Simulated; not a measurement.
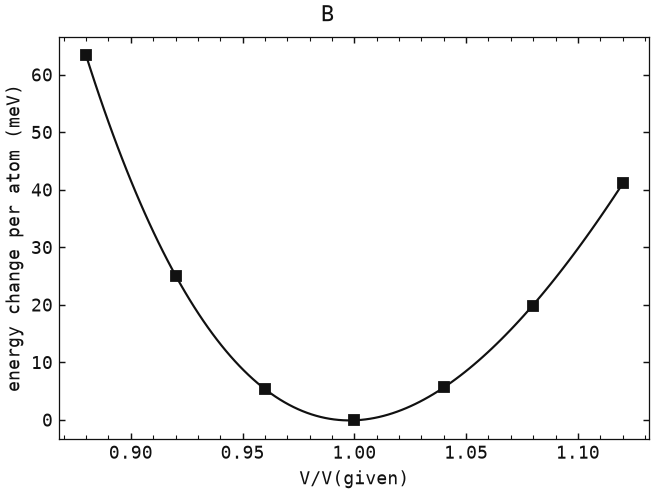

The figure shows the energy change per atom against V/V(given) for B, space group Im-3m (No. 229).

Starting cell:
```xyz
1
Lattice="-1.1727 1.1727 1.1727 1.1727 -1.1727 1.1727 1.1727 1.1727 -1.1727" Properties=species:S:1:pos:R:3 pbc="T T T"
B     0.0000    0.0000    0.0000
```

Calculation: plane-wave DFT, scalar-relativistic PAW made under PBE with cores redone for the functional, no dispersion; the given relaxed cell is scaled uniformly, energy at zero smearing counts from the unscaled cell, pressure at the given Fermi-Dirac smearing is positive in compression. Level: BLYP, no spin polarisation.

```json
{"setting": "wave cutoff", "value": "420 eV"}
{"setting": "smearing width", "value": "0.1 eV"}
{"setting": "k mesh", "value": "21×21×21"}
```

V(given) is 6.45 Å³/atom.

This calculation gives: equilibrium volume 6.44 Å³/atom and bulk modulus 174 GPa.

Now the level changes from BLYP to revPBE, each curve being scaled from that level's own relaxed cell. How do these quantities change?

The equilibrium volume falls from 6.44 to 6.23 Å³/atom (−3.3 %) and the bulk modulus rises from 174 to 215 GPa (+24 %).

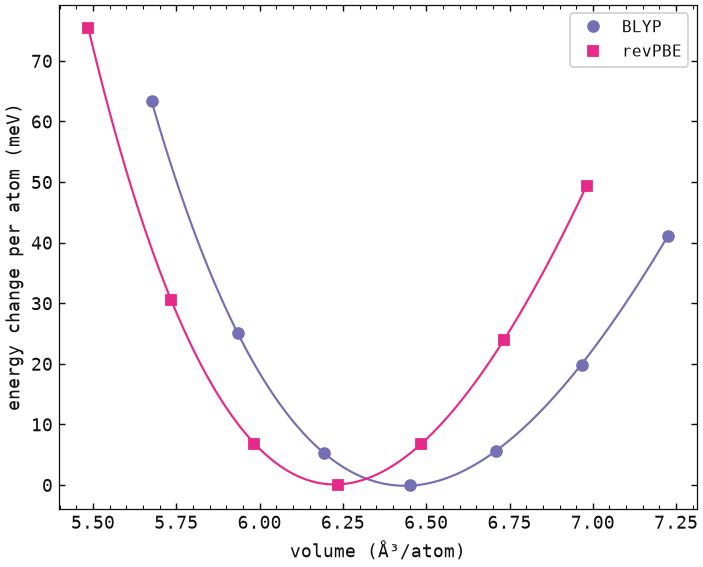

The two results together.

V0 and the bulk modulus come from third-order Birch–Murnaghan fits.

Wall-clock times: revPBE equation of state (7 runs), 0.47 to 0.72 s each on 2 threads (processor not recorded); BLYP equation of state (7 runs), 0.65 to 0.93 s each on 2 threads of Arm Neoverse V1. Each time covers all that its run computed. Some hosts were shared, so the times are rough. The program was a development build.
